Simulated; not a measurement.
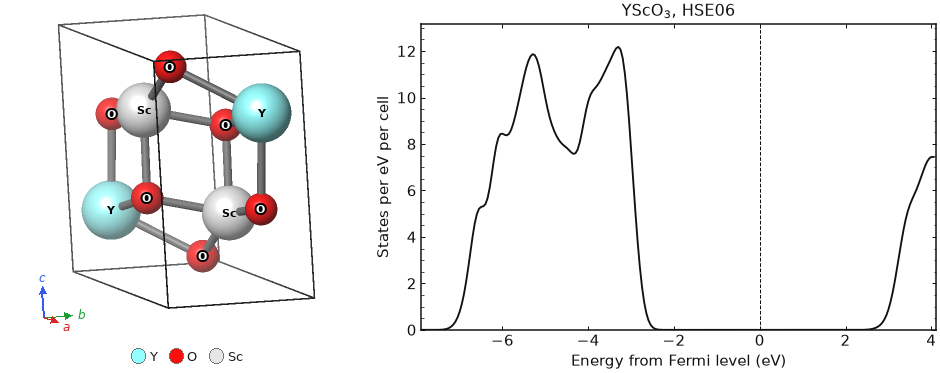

Density of states of YScO3, space group P2_1/m (No. 11), 10 atoms in the cell, A-type host type, beside the structure. Method: DFT, HSE06, plane waves, PAW, no spin polarisation, 4×4×4 k mesh, 420 eV cutoff. Energies are counted from the Fermi level, put mid-gap where there is a gap. The curve is built from the levels of the k mesh with Gaussians 0.4 eV wide, which also blur the band edges.

There is a gap; over the k points computed it is 5.69 eV. The upper group of valence states starts about 4.2 eV under the valence-band top (which lies at −2.8 eV on this axis), with a gap beneath it; it holds about 36 electrons a cell.

Cost: the HSE06 single point behind this (10 atoms in its input) needed 2.9 min of wall time on 4 threads of Arm Neoverse V2, with a peak memory of 4 GiB. The machine was shared, so the time is rough. The program was a development build.
